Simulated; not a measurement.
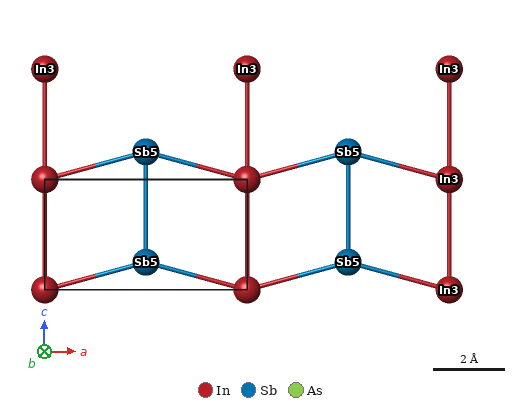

Starting structure of crystalline In3Sb2As (a generated structure, set up in Pmm2) (coarse preliminary run). The picture is a ball-and-stick view of the cell of the calculation, repeated 2 × 1 × 2 with one cell outlined, seen along the b axis.

All numbers below come from DFT PBE, scalar-relativistic, plane waves, PAW.

Input
```yaml
crystal:
  lattice:
    - [5.73649237, 0.0, 0.0]
    - [0.0, 8.94169844, 0.0]
    - [0.0, 0.0, 3.13066668]
  atoms:
    - { symbol: In, position: [0.0, 0.83333333, 0.0] }
    - { symbol: In, position: [0.0, 0.5, 0.0] }
    - { symbol: In, position: [0.0, 0.16666667, 0.0] }
    - { symbol: Sb, position: [0.5, 0.83333333, 0.25] }
    - { symbol: Sb, position: [0.5, 0.16666667, 0.25] }
    - { symbol: As, position: [0.5, 0.5, 0.25] }
basis:
  ecutwfc: 420
kpoints:
  mp_grid: { grid: [4, 2, 6] }
hamiltonian:
  xc: pbe
scf:
  occupations: { method: gaussian, width: 0.1 }
  lower_state_search: "off"
output:
  forces: true
  stress: true
  eigenvalues: true
relax:
  adjacent_minimum: "off"
  f_tol: 0.04
  max_steps: 70
  cell: { stress_tol: 0.4 }
```

Command:
```bash
dft run input.yaml --threads 1 --pin off --max-ram 2560MiB --backend cpu --events-out ev --progress --plain --runs-dir out
```

What does the optimiser find from here?

The atom that moves furthest relative to the cell is In2 (1.12 Å along +c). By element the largest moves are In 1.12 Å, Sb 0.34 Å, As 0.14 Å. The volume changes by +3.4 %, with a 5.736 → 6.104 Å (+6.4 %), b 8.942 → 8.926 Å (−0.2 %), c 3.131 → 3.046 Å (−2.7 %). Some distances before and after: In1–In2 4.323 → 3.406 Å, In1–In2 (another image) 2.981 → 3.188 Å, Sb4–Sb5 2.981 → 3.122 Å, In1–Sb4 2.973 → 3.110 Å. Among the angles between lasting bonds that change: In1–In2–In3 180.0° → 132.4°, In2–In2–As6 105.3° → 80.7°, In2–In2–As6 74.7° → 99.3°. The space group stays Pmm2 (No. 25). Over 8 accepted moves (10 points after the start) the energy falls by 59.5 meV per atom. Largest force component: 0.67 eV/Å at the start, 0.023 eV/Å at the end. Pressure: 1.89 GPa at the start and −0.03 GPa at the end. The line search rejected the trial step at point 8 of the run, counted from 0. At 1 point the geometry stayed and the basis and grid were re-selected for the new cell (energy shift of 0.2 meV per atom at most each time). Cost: 4.8 min on 1 thread of Arm Neoverse V1, with other jobs on the host, peak memory 0.52 GiB.

Final geometry:

```
In Sb As
1.0
     6.10357    0.00000    0.00000
     0.00000    8.92596    0.00000
     0.00000    0.00000    3.04638
In Sb As
3 2 1
Direct
  0.00000 0.82673 0.94606
  0.00000 0.50000 0.36864
  0.00000 0.17327 0.94606
  0.50000 0.82514 0.14209
  0.50000 0.17486 0.14209
  0.50000 0.50000 0.20506
```

The end point in the same view:

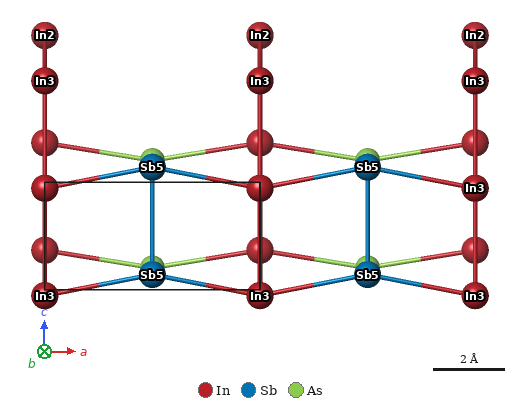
